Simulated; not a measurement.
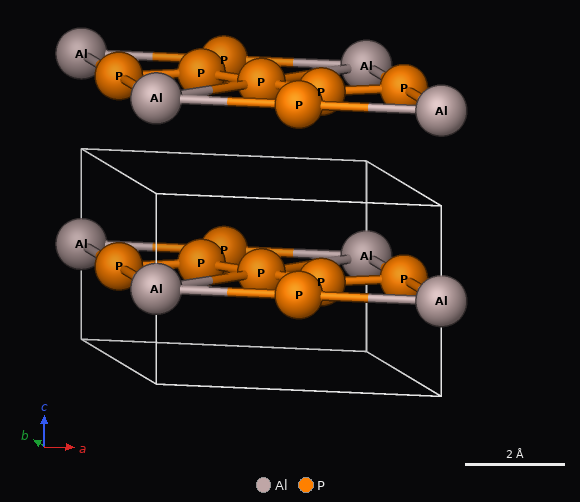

This is the input geometry for a relaxation of solid AlP5 (a generated structure, set up in P6/mmm) (coarse preliminary run). The picture is a ball-and-stick view of the cell of the calculation, repeated 1 × 1 × 2 with one cell outlined, seen slightly off an axis.

All numbers below come from DFT PBE, scalar-relativistic, plane waves, PAW.

Input
```yaml
crystal:
  lattice:
    - [6.01823788, 0.0, 0.0]
    - [-3.00911894, 5.21194689, 0.0]
    - [0.0, 0.0, 3.92805254]
  atoms:
    - { symbol: Al, position: [0.0, 0.0, 0.5] }
    - { symbol: P, position: [0.5, 0.0, 0.5] }
    - { symbol: P, position: [0.0, 0.5, 0.5] }
    - { symbol: P, position: [0.5, 0.5, 0.5] }
    - { symbol: P, position: [0.33333333, 0.66666667, 0.5] }
    - { symbol: P, position: [0.66666667, 0.33333333, 0.5] }
basis:
  ecutwfc: 420
kpoints:
  mp_grid: { grid: [3, 3, 4] }
hamiltonian:
  xc: pbe
scf:
  occupations: { method: gaussian, width: 0.1 }
  lower_state_search: "off"
output:
  forces: true
  stress: true
  eigenvalues: true
relax:
  adjacent_minimum: "off"
  f_tol: 0.04
  max_steps: 70
  cell: { stress_tol: 0.4 }
```

Run as
```bash
dft run input.yaml --threads 1 --pin off --max-ram 2560MiB --backend cpu --events-out ev --progress --plain --runs-dir out
```

**What does the optimiser find from here?**

The atoms keep their places relative to the cell (all moves are under 0.005 Å). Cell: a = b 6.018 → 7.656 Å (+27.2 %), c 3.928 → 2.532 Å (−35.5 %). Volume +4.3 %. Some distances before and after: P2–P2 3.928 → 2.532 Å, Al1–Al1 3.928 → 2.532 Å, Al1–P2 3.009 → 3.828 Å, P2–P5 1.737 → 2.210 Å. The space group stays P6/mmm (No. 191). The energy falls by 14.074 eV per cell of the calculation in 15 accepted moves (17 points after the start). All forces vanish by symmetry, so only the cell relaxes. The pressure goes from 57.83 to 0.02 GPa. The SCF was repeated twice at an unchanged geometry on a basis and grid sized afresh for the cell, which shifted the energy by 0.214 eV per cell of the calculation at most. Cost: 2.2 min on 1 thread of Intel(R) Xeon(R) Processor @ 2.50GHz (Skylake/Cascade Lake) (shared host), peak memory 0.38 GiB.

History of the run:

| step | E − E(0), meV/atom | pressure, GPa | volume, Å³/atom | note |
| --- | --- | --- | --- | --- |
| 0 | 0.00 | 57.83 | 20.535 |  |
| 1 | -877.92 | 33.23 | 22.592 |  |
| 2 | -1401.03 | 18.49 | 24.505 |  |
| 3 | -1696.69 | 9.82 | 26.661 |  |
| 4 | -1838.54 | 2.32 | 28.991 |  |
| 5 | -1883.74 | -0.63 | 28.736 |  |
| 6 | -1909.45 | -1.18 | 27.527 |  |
| 7 | -1938.26 | -1.39 | 26.098 |  |
| 8 | -1998.80 | -1.81 | 24.702 |  |
| 9 | -2124.44 | -3.59 | 23.340 |  |
| 10 | -2256.73 | -2.11 | 21.956 |  |
| 11 | -2304.33 | 1.32 | 20.560 |  |
| 12 | -2306.56 | 0.36 | 20.809 |  |
| 13 | -2306.63 | -0.14 | 20.948 |  |
| 14 | -2342.30 | 1.34 | 20.948 | same geometry, new basis |
| 15 | -2345.51 | 0.26 | 21.339 |  |
| 16 | -2345.58 | 0.02 | 21.422 |  |
| 17 | -2345.66 | 0.02 | 21.422 | same geometry, new basis |

Final geometry:

```
CELL_PARAMETERS angstrom
7.65629 0.00000 0.00000
-3.82814 6.63054 0.00000
0.00000 0.00000 2.53185
ATOMIC_POSITIONS crystal
Al 0.00000 0.00000 0.50000
P 0.50000 0.00000 0.50000
P 0.00000 0.50000 0.50000
P 0.50000 0.50000 0.50000
P 0.33333 0.66667 0.50000
P 0.66667 0.33333 0.50000
```

The end point in the same view:

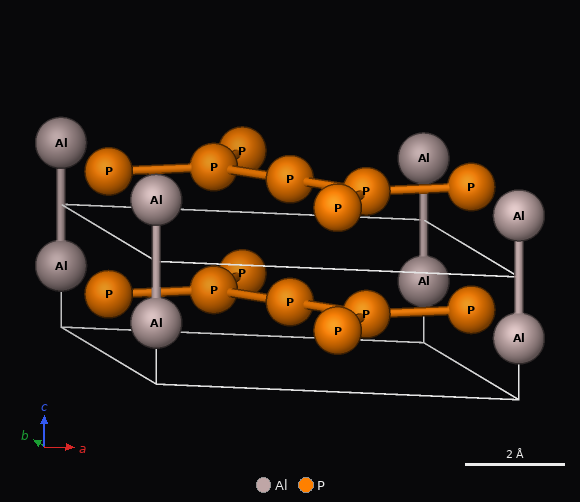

Limits of the set-up: the k-point mesh may be coarse for a cell with partly filled bands.
